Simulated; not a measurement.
## Ag: 5 runs along one coordinate

System: Ag (Pm-3m, 1 atom in the cell).
Method: DFT, BLYP, plane waves (420 eV) with PAW, scalar-relativistic, no spin polarisation.

The 5 runs differ only in the geometry, by an even scaling of the cell at fixed fractional positions.

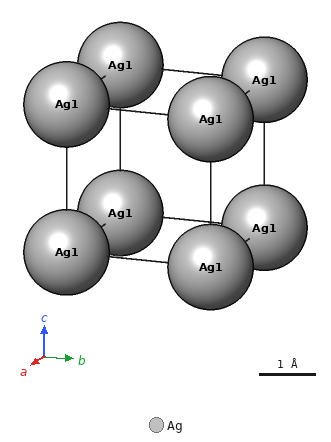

Figure 1. The structure of run 3 (spheres-only view of the cell of the calculation, seen slightly off an axis; atoms are numbered from 1 in the order of the input).

## Input of run 3
```yaml
crystal:
  lattice:
    - [2.7828480211, 0.0, 0.0]
    - [0.0, 2.7828480211, 0.0]
    - [0.0, 0.0, 2.7828480211]
  atoms:
    - { symbol: Ag, position: [0.0, 0.0, 0.0] }
hamiltonian:
  xc: blyp
  pseudopotentials:
    kind: paw
    paw:
      Ag: "pseudopotentials/Ag.paw"
basis:
  ecutwfc: 420
  fft_grid_basis: typed
kpoints:
  mp_grid: { grid: [13, 13, 13], shift: [0, 0, 0] }
magnetization:
  spin_polarized: false
scf:
  occupations: { method: fermi_dirac, width: 0.1 }
  lower_state_search: "off"
output:
  stress: true
```

Lattice vectors (Å) and fractional positions of run 3:
```
   2.782848    0.000000    0.000000
   0.000000    2.782848    0.000000
   0.000000    0.000000    2.782848
Ag  0.000000  0.000000  0.000000
```

Run 4 differs from it as follows:
```diff
-    - [2.7828480211, 0.0, 0.0]
-    - [0.0, 2.7828480211, 0.0]
-    - [0.0, 0.0, 2.7828480211]
+    - [2.8580963001, 0.0, 0.0]
+    - [0.0, 2.8580963001, 0.0]
+    - [0.0, 0.0, 2.8580963001]
```

## Results, with one run withheld

| run | volume per atom (Å³) | free energy per atom, from the lowest run given (meV) | pressure (GPa) |
| --- | --- | --- | --- |
| 1 | 19.755 | 61.83 | 9.42 |
| 2 | 20.653 | 20.95 | 5.35 |
| 3 | 21.551 | 0.00 | 2.26 |
| 4 | 23.347 | ? | ? |
| 5 | 25.143 | 35.53 | −4.23 |

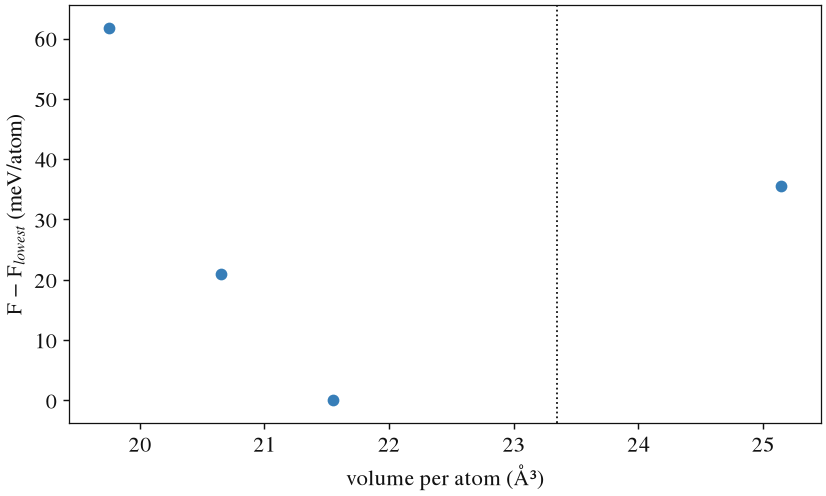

Figure 2. Free energy per atom of the runs given; the dotted line marks run 4.

Fit the runs given and predict run 4.

A quadratic polynomial in V^(−2/3) (the Birch–Murnaghan form), fitted to the 4 runs given, misses them by at most 0.58 meV per atom. With x = V^(−2/3) − 0.12883 Å⁻², it reads F = −1.5062 + 3586.5 x + 5.3578e+05 x² (meV per atom). At run 4 it gives −2.48 meV per atom, and the run itself gives 0.01. The slope of the fit gives a pressure −dF/dV of −1.84 GPa there, and the run prints −1.88 GPa. The fit has its minimum at 22.497 Å³ per atom, where V d²F/dV² gives 53.4 GPa: the bulk modulus at this level, since symmetry fixes the shape and the positions.

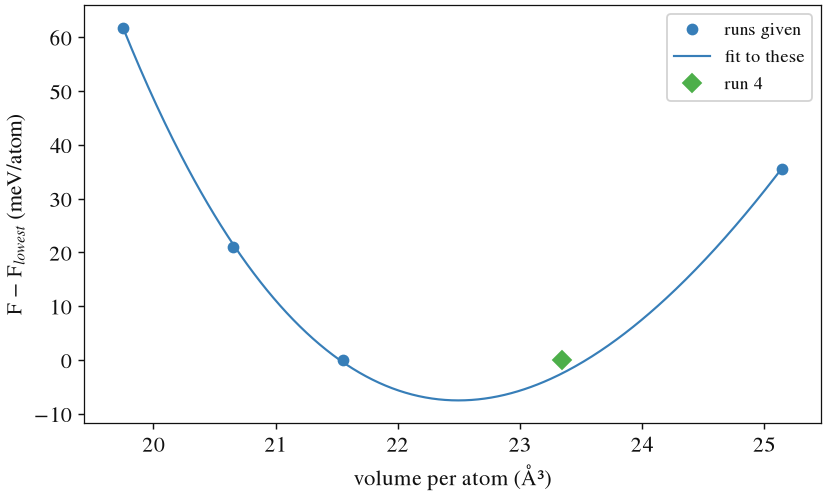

Figure 3. The fit and the withheld run.

## Output, shortened to warnings, some set-up lines, iterations and results (run 4)
```
Basis set: ecut = 420 eV, 461 PW (Γ), exchange–correlation on 40×40×40 points (8 copies of the dense FFT grid, shifted against one another)
Symmetry: 48 space group operations
k-points: 84 of 2197
Initial density: superposition of atomic densities (neutral atoms: chi_scale 0, normalization atom), corrected by the library's trained network
[...]
SCF iter   1: F=—  HF=-7605.555377 eV  |F-HF|=—  |Δ(HF+E_count)|=         —  Δρ=3.41e-3  dr2=1.42e-3  ethr=1.77e-3  ⟨swp⟩=5.0  Hψ=5882  notcnv=0
SCF iter   2: F=—  HF=-7605.555858 eV  |F-HF|=—  |Δ(HF+E_count)|=   4.81e-4  Δρ=2.08e-3  dr2=7.67e-4  ethr=7.46e-6  ⟨swp⟩=2.0  Hψ=2124  notcnv=0
SCF iter   3: F=—  HF=-7605.556254 eV  |F-HF|=—  |Δ(HF+E_count)|=   3.96e-4  Δρ=1.63e-3  dr2=4.98e-4  ethr=4.04e-6  ⟨swp⟩=2.0  Hψ=1621  notcnv=0
SCF iter   4: F=—  HF=-7605.556115 eV  |F-HF|=—  |Δ(HF+E_count)|=   1.39e-4  Δρ=2.55e-4  dr2=5.36e-6  ethr=2.62e-6  ⟨swp⟩=2.1  Hψ=1627  notcnv=0
SCF iter   5: F=—  HF=-7605.556152 eV  |F-HF|=—  |Δ(HF+E_count)|=   3.65e-5  Δρ=1.41e-5  dr2=5.52e-8  ethr=2.82e-8  ⟨swp⟩=2.3  Hψ=1733  notcnv=0
SCF iter   6: F=-7605.556152 eV  HF=-7605.556152 eV  |F-HF|=2.50e-9  |Δ(HF+E_count)|=   1.06e-7  Δρ=2.35e-6  dr2=6.27e-10  ethr=2.90e-10  ⟨swp⟩=2.2  Hψ=3865  notcnv=0
SCF 1 converged in 6 iterations: F = -7605.556152 eV  dr2 = 6.27e-10
SCF converged after 6 iterations
Free energy (F): -7605.556152 eV
Harris-Foulkes:  -7605.556152 eV  (|F-HF|=2.50e-9)
Internal energy: -7605.545345 eV  (E = F + TS)
E sigma→0 (E₀):  -7605.550748 eV
Entropy (-TS):   -0.010807 eV (-10.807 meV/atom)
Fermi energy:    11.734457 eV
--- Per-component energies (eV) ---
  E_band       = -331.687385
  E_kinetic    = 527.147586
  E_local      = -2760.630249  (includes V_loc(G=0)·N_el)
  E_nonlocal   = 78.321691
  E_hartree    = 1231.750740
  E_xc         = -181.742557
  E_vxc        = -230.189255  (∫ρ·V_xc dr)
  E_paw        = -3920.254856  (= ΣΔE_a)
  E_vpaw       = -409.838030  (= ΣTr[D̂ρ^β])
  E_aug_tail   = 0.000283  (compensation charges beyond the density's cutoff)
  E_ewald      = -2580.221683
  E_core_change = 0.083701  (= ΣΔE_core)
  E_smearing   = -0.010807  (= −TS)
  E_closure    = 0.000000  (closes the sum)
  Σ components = -7605.556152   (vs F -7605.556152, Δ=0.00e0)
--- Stress (GPa, compression-positive) ---
       -1.881120      -0.000000       0.000000
       -0.000000      -1.881120       0.000000
        0.000000       0.000000      -1.881120
  P = ⅓ Tr σ = -1.8811 GPa (-18.811 kbar)
```

Timing: 5 timed runs behind this (BLYP equation of state) took 0.74 to 1.2 s of wall time each (median 0.77 s), on 2 threads of Arm Neoverse V1. The hosts were shared with other jobs. The program was a development build.
